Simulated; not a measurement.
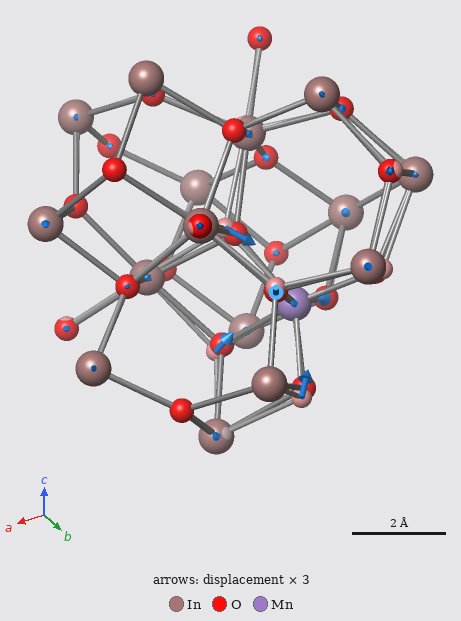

A relaxation of a defect cell of composition In31O48Mn. The starting structure is drawn faded, the final one solid; blue arrows show the displacements, magnified 3 times.

The picture is a ball-and-stick view of the atoms within 5.0 Å of the atom that moves most (axes of the cell of the calculation (origin shifted)), seen from a free direction.

These are results of DFT, PBEsol, PAW, plane waves, not measurements. Set-up: plane-wave cutoff 420 eV; k-point mesh 1 × 1 × 1; mesh shifted by (0.25, 0.25, 0.25); no spin polarisation; atoms relaxed in a fixed cell; force threshold 0.03 eV/Å; at most 80 steps.

**Atoms of which element are displaced furthest, and by how much?**

Oxygen: up to 0.26 Å, against 0.07 Å for indium.

**Describe the change and its energy.**

The atom that moves furthest is an O atom (0.26 Å along [−3 3 −2]). By element the largest moves are O 0.26 Å, In 0.07 Å, Mn 0.05 Å. The lattice vectors keep their values. Near-neighbour distances that change, for instance: Mn–O 2.275 → 2.011 Å, Mn–O 2.207 → 1.962 Å, Mn–O 2.183 → 1.943 Å, Mn–O 2.148 → 1.913 Å. Among the angles between lasting bonds that change: O–In–O 80.6° → 70.5°, O–In–O 80.1° → 70.4°, In–O–Mn 124.6° → 132.8°. After 5 geometry steps the energy has fallen by 1.788 eV per cell of the calculation. The largest force component goes from 1.5 to 0.021 eV/Å.

Limits of the set-up: an element that often carries a moment was run without spin polarisation.

The PBEsol relaxation behind this (80 atoms in its input) took 8.3 s of wall time on one NVIDIA GB200 GPU, with 8 threads of Arm Neoverse V2. Launch command: `dft run in.yaml --threads 8 --pin off --max-ram 118750MiB --runs-dir r --events-out ev --progress --plain --backend cuda --devices 0, --max-vram 170GiB`. The host was shared, and the program was a development build.
